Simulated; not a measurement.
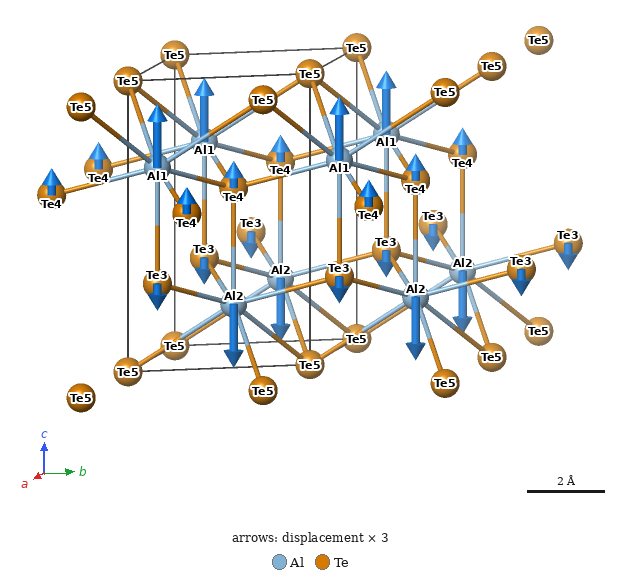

This is a relaxation of crystalline Al$_{2}$Te$_{3}$ (built on the La2O3-164 type type). The starting structure is drawn; blue arrows show the displacements (the part carried along by the change of the cell is left out), magnified 3 times.

A ball-and-stick model of the cell of the calculation, repeated 2 × 2 × 1 with one cell outlined, seen slightly off an axis.

Computed with an electronic-structure code, DFT, PBEsol, plane waves, PAW. (plane-wave cutoff 420 eV; k-point mesh 6 × 6 × 4; occupations fermi dirac; smearing width 0.03 eV; no spin polarisation; cell and atoms relaxed; force threshold 0.01 eV/Å; at most 120 steps)

> Atoms of which element are displaced furthest, and by how much?

Aluminium: up to 0.56 Å, against 0.24 Å for tellurium.

> Describe the change and its energy.

The largest moves relative to the cell, 0.56 Å, are those of Al1 and Al2. Al2 goes along −c. By element the largest moves are Al 0.56 Å, Te 0.24 Å. The volume changes by −17.5 %, with a = b 4.954 → 3.990 Å (−19.5 %), c 7.703 → 9.805 Å (+27.3 %). Some distances before and after: Al1–Te3 3.079 → 4.721 Å, Al1–Te5 3.432 → 2.955 Å, Al1–Te4 2.979 → 2.687 Å. Near contacts open: Al1–Te3 (3.08 → 4.72 Å), Al2–Te4 (3.08 → 4.72 Å). Bond angles that change, for instance: Te4–Al1–Te4 112.5° → 95.9°, Al1–Te4–Al1 112.5° → 95.9°. The space group stays P-3m1 (No. 164). The energy falls by 566 meV per atom in 18 accepted moves (21 points after the start). Largest force component: 0.072 eV/Å at the start, under 0.0001 eV/Å at the end. Pressure: −6.67 GPa at the start and 0.00 GPa at the end. The line search rejected the trial step at point 18 of the run, counted from 0. The SCF was repeated twice at an unchanged geometry on a basis and grid sized afresh for the cell, which shifted the energy by 4.7 meV per atom at most. The run took 56 s on 2 threads of Arm Neoverse V2 (shared host), peak memory 0.47 GiB.
